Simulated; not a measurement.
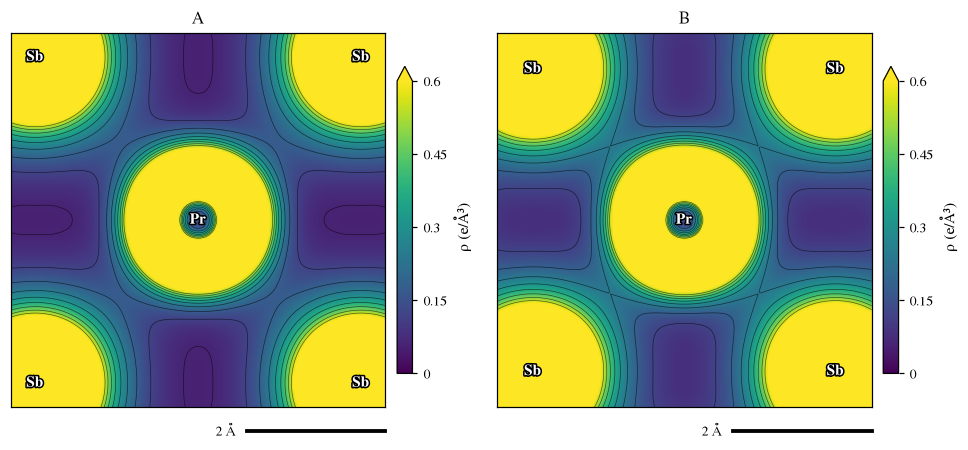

PrSb. The valence electron density of two cells that differ in size, on the (101) plane of each (indices in the axes of the calculation cell), at one length scale and on one colour scale: A has 36.6 Å³ an atom and B 29.3.

Space group Fm-3m; a generated structure, not necessarily the stable one; computed without spin polarisation; no Hubbard U on the f states and no spin–orbit coupling.

All numbers below come from DFT PBE, scalar-relativistic, plane waves, PAW; 4f electrons in the core of a trivalent norm-conserving potential.

The density is the valence pseudo-density of a pseudopotential calculation; it isn't the true density close to the nuclei.

Q: What does the compression do to the bonding and the properties?

A: From the larger cell to the smaller, the shortest Pr–Sb contact goes from 3.32 to 3.08 Å, and the density at its midpoint from 0.18 to 0.24 e/Å³; the pressure goes from −4.3 to 9 GPa.

Of two timed runs behind this (PBE single point; inputs of 2 atoms), the shorter took 9.7 s of wall time and the longer 14 s, on one thread of Arm Neoverse V2. The hosts were shared, so the times are rough. The program was a development build.
